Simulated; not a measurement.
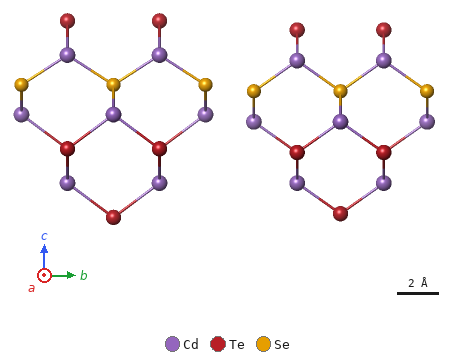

Two geometries of crystalline Cd5Te3Se2 (a generated structure, set up in I-4m2) (coarse preliminary run), drawn at one scale. One is the start of a relaxation, the other its converged end. The picture is a ball-and-stick view of the atoms within 5.8 Å of the atom that moves most (axes of the conventional cell (2 times the calculation's cell)), seen along the a axis. Lengths and directions refer to the drawn axes.

Level of theory: DFT PBE, scalar-relativistic, plane waves, PAW. (plane-wave cutoff 420 eV; k-point mesh 6 × 6 × 6; occupations gaussian; smearing width 0.1 eV; no spin polarisation; cell and atoms relaxed; force threshold 0.04 eV/Å; at most 70 steps)

Which of the two is the end point?

The left one is the relaxed one. The energy falls by 188 meV per atom in 3 accepted moves (4 points after the start). Largest force component: 1.1 eV/Å at the start, 0.0026 eV/Å at the end. The pressure goes from 11.14 to 0.03 GPa. The SCF was repeated once at an unchanged geometry on a basis and grid sized afresh for the cell, which shifted the energy by 0.9 meV per atom at most. The largest moves relative to the cell, 0.18 Å, are those of Cd atoms. By element the largest moves are Cd 0.18 Å, Te 0.09 Å, Se 0.05 Å. The volume changes by +19.6 %, with a = b 4.295 → 4.564 Å (+6.3 %), c 30.373 → 32.178 Å (+5.9 %). Near-neighbour distances that change, for instance: Cd–Te 2.630 → 2.846 Å, Cd–Se 2.630 → 2.717 Å. Among the angles between lasting bonds that change: Se–Cd–Se 109.5° → 114.3°, Cd–Se–Cd 109.5° → 114.3°, Te–Cd–Te 109.5° → 106.6°. The space group stays I-4m2 (No. 119). The run took 4.6 min on 4 threads of Arm Neoverse N1, on a shared host, peak memory 1.4 GiB.
